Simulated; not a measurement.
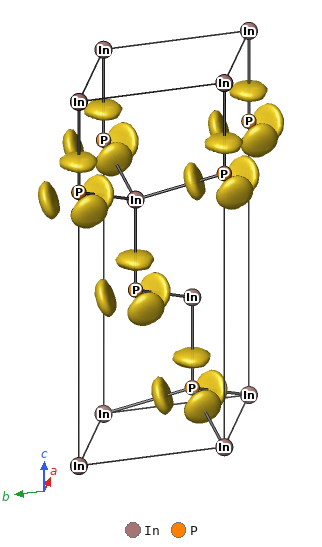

Figure 1: InP. Isosurface of the electron localisation function at 0.85 (yellow), seen at an oblique angle. Core shells and regions of very low density are left out. Sticks mark near contacts.

Space group R3m; started from the zincblende prototype, which need not be the ambient phase; changed on purpose from its base cell (epitaxial 111 strain -1.0%).

All numbers below come from DFT, HSE06, plane waves, PAW.

In a PAW calculation such maps are meaningful between the atoms, not at the nuclei.

> What do the ELF domains correspond to?

The ELF exceeds this value in twelve lobes of the valence shell of P pointing towards In (polar bonds), counted in one cell of 6 atoms. Regions shared between cells count once. Along the contacts the grid gives the following. In–P (2.54 Å): the ELF peaks at about 0.90 in the valence shell of P, 0.9 Å from its nucleus, and is about 0.55 at the midpoint.

Run time: the HSE06 single point behind this (2 atoms in its input) took 75 s on 2 threads of Arm Neoverse V2. Command: `dft run input.yaml --threads 2 --pin off --max-ram 2211MiB --backend cpu --events-out ev --progress --plain --runs-dir out`. The host was shared with other jobs. The program was a development build.
